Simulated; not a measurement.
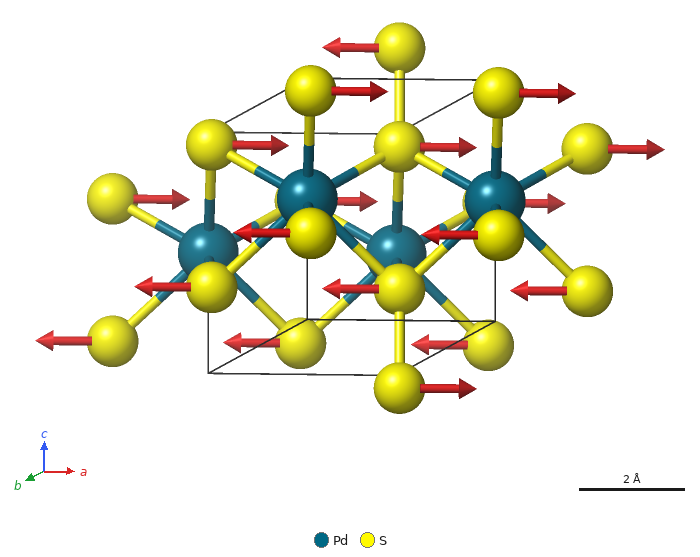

One vibrational mode of a crystal of PdS₂ (a generated structure) at the zone centre. The red arrows give the relative displacements of the atoms. A ball-and-stick model of the cell of the calculation, seen from a free direction.

Theory: DFT PBE+D3(BJ), scalar-relativistic, plane waves, PAW.

The input:
```yaml
crystal:
  lattice:
    - [3.5894368871, 0.0, 0.0]
    - [-1.7947184436, 3.1085435295, 0.0]
    - [0.0, 0.0, 4.895894483]
  atoms:
    - { symbol: Pd, position: [0.0, 0.0, 0.5] }
    - { symbol: S, position: [0.6666666667, 0.3333333333, 0.7954471788] }
    - { symbol: S, position: [0.6666666667, 0.3333333333, 0.2045528212] }
basis:
  ecutwfc: 420
kpoints:
  mp_grid: { grid: [16, 16, 10] }
hamiltonian:
  xc: pbe
  dispersion: d3bj
scf:
  occupations: { method: fermi_dirac, width: 0.15 }
output:
  eigenvalues: true
phonons:
  method: dfpt
  eigenvectors: true
  qmesh: [2, 2, 2]
  temperatures: { t_max: 1000, t_step: 100 }
  qpath:
    path:
      - [[0.0, 0.0, 0.0], [0.5, 0.0, 0.0], [0.33333333, 0.33333333, 0.0], [0.0, 0.0, 0.0], [0.0, 0.0, 0.5], [0.5, 0.0, 0.5], [0.33333333, 0.33333333, 0.5], [0.0, 0.0, 0.5]]
      - [[0.5, 0.0, 0.5], [0.5, 0.0, 0.0]]
      - [[0.33333333, 0.33333333, 0.5], [0.33333333, 0.33333333, 0.0]]
    npoints: 8
```

Run as
```bash
dft run input.yaml --threads 1 --pin off --max-ram 2048MiB --backend cpu --events-out ev --progress --plain --runs-dir out
```

The frequencies depend somewhat on the k-mesh and the smearing.

**What mode is this, and where does it lie in the spectrum?**

This is the E″ mode (doubly degenerate; one member of the set is drawn) at 4.90 THz, optical level 3 of 4, counted from below, Raman-active by symmetry. The Pd atoms stay at rest; atoms of one kind move against one another, with no net shift of their sublattice.

The PBE+D3(BJ) phonon run behind this needed 11 min of wall time on one thread of AMD EPYC 9R45 (Zen 5), with a peak memory of 1.5 GiB. The host was shared, and the program was a development build.
